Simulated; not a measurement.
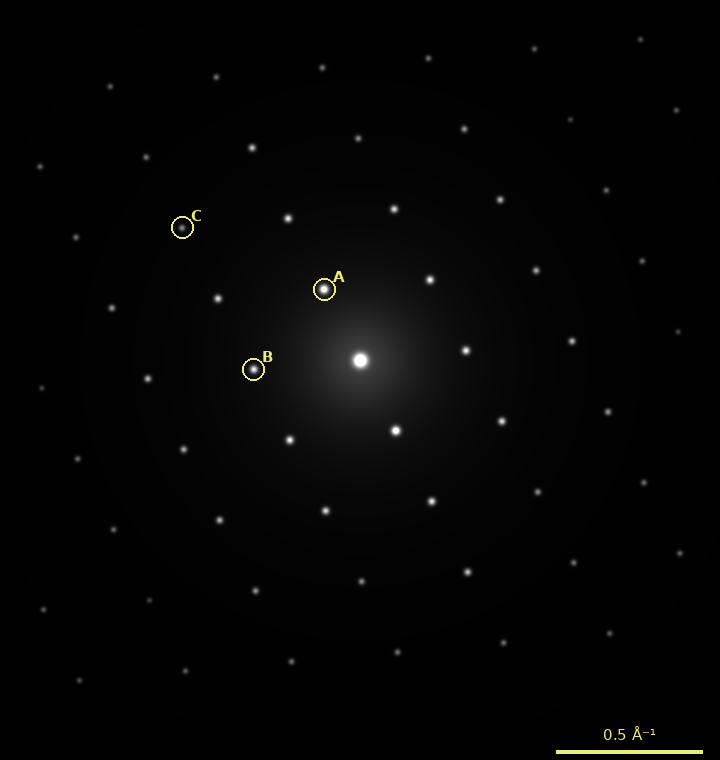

The pattern is a kinematic simulation for 200 kV electrons (no multiple scattering; isotropic B = 0.8 Å²). The zone axis points towards the electron source and the pattern is seen from the source side.

Crystal: LaVO4, space group I4_1/amd (No. 141), a = 7.35 Å, c = 6.44 Å. Structure: the geometry relaxed with the program, DFT, PAW plane waves, lda; the starting structure was generated, so it need not be a known form of this composition.

| atom | site | symmetry | x | y | z |
| --- | --- | --- | --- | --- | --- |
| O | 16h | .m. | 0.0000 | 0.1780 | 0.3318 |
| V | 4b | -4m2 | 0.0000 | 0.0000 | 0.5000 |
| La | 4a | -4m2 | 0.0000 | 0.0000 | 0.0000 |

Spot A is indexed 0 -2 0 and spot B 1 -1 -2.

What are the indices of the remaining marked spot?

Answer. C = 2A + B = 1 -5 -2 (d = 1.316 Å).

Which zone axis is this?

Answer. The cross product of A and B is parallel to [201]; every spot obeys hu + kv + lw = 0.

What are the spacings of A and B and the angle between them?

Answer. d(A) = 3.677 Å, d(B) = 2.739 Å, and the angle is 68.1°.

Run time: the run behind this (12 atoms in its input) needed 93 s on 2 threads of Arm Neoverse V2, with a peak memory of 0.55 GiB. The command was `dft run input.yaml --threads 2 --pin off --max-ram 2560MiB --backend cpu --events-out ev --progress --plain --runs-dir out`. The host was shared, and the program was a development build.
